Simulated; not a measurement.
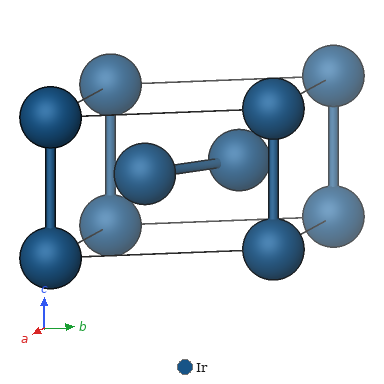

System: Ir, space group P6/mmm (No. 191). The picture shows the conventional cell.

Starting cell:
```cif
data_structure
_symmetry_space_group_name_H-M 'P 1'
_symmetry_Int_Tables_number 1
_cell_length_a 4.3130
_cell_length_b 4.3130
_cell_length_c 2.6583
_cell_angle_alpha 90.000
_cell_angle_beta 90.000
_cell_angle_gamma 120.000
_cell_volume 42.82
loop_
_atom_site_label
_atom_site_type_symbol
_atom_site_fract_x
_atom_site_fract_y
_atom_site_fract_z
_atom_site_occupancy
Ir1 Ir 0.00000 0.00000 0.00000 1
Ir2 Ir 0.33333 0.66667 0.50000 1
Ir3 Ir 0.66667 0.33333 0.50000 1
```

How it was computed, with an electronic-structure code: plane-wave DFT, scalar-relativistic PAW made under PBE with cores redone for the functional, no dispersion; the given relaxed cell is scaled uniformly, energy at zero smearing counts from the unscaled cell, pressure at the given Fermi-Dirac smearing is positive in compression. Level: LDA, no spin polarisation.

- wave cutoff: 420 eV
- smearing width: 0.1 eV
- k mesh: 10×10×13

V(given) is 14.27 Å³/atom.

Describe the result: the energy change per atom and pressure against V/V(given). The V/V(given) takes the values 0.88, 0.92, 0.96, 1.00, 1.04, 1.08, 1.12.

A third-order Birch–Murnaghan fit gives V0 = 14.26 Å³/atom, B0 = 377 GPa and B′ = 5.0. The energy change per atom is 306 meV at V/V(given) 0.88 and 197 meV at 1.12; the lowest computed point is at V/V(given) 1.00 (0 meV), in a single well. The pressure falls from 65.81 GPa at V/V(given) 0.88 to −31.97 GPa at 1.12, and changes sign near 1.00.

```
V/V(given)  energy change per atom (meV)  pressure (GPa)
      0.88                           306           65.81
      0.92                           123           38.47
      0.96                            27           16.92
      1.00                             0           -0.06
      1.04                            26          -13.40
      1.08                            95          -23.84
      1.12                           197          -31.97
```

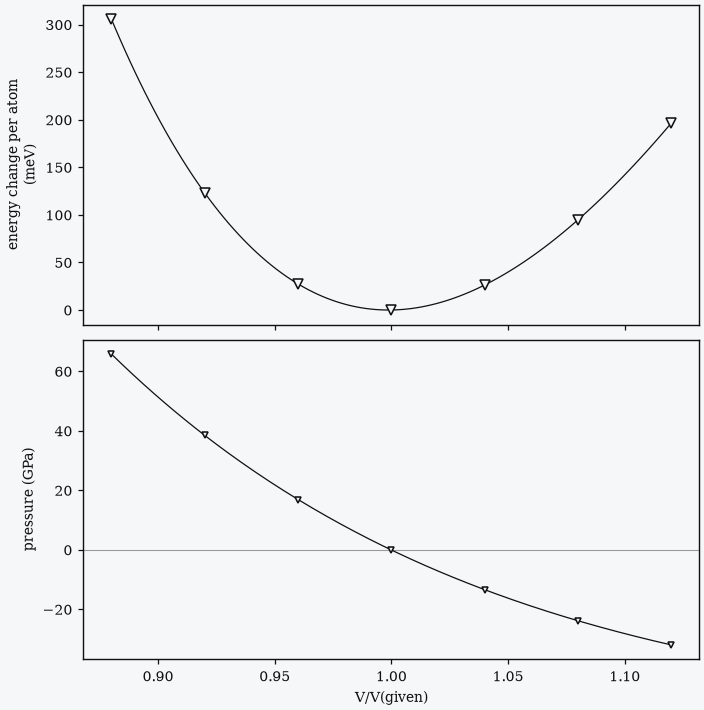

Time and hardware: 7 timed runs behind this (inputs of 3 atoms) needed 2.4 to 3.4 s of wall time each (median 2.6 s), on 2 threads (processor not recorded). The program was a development build.
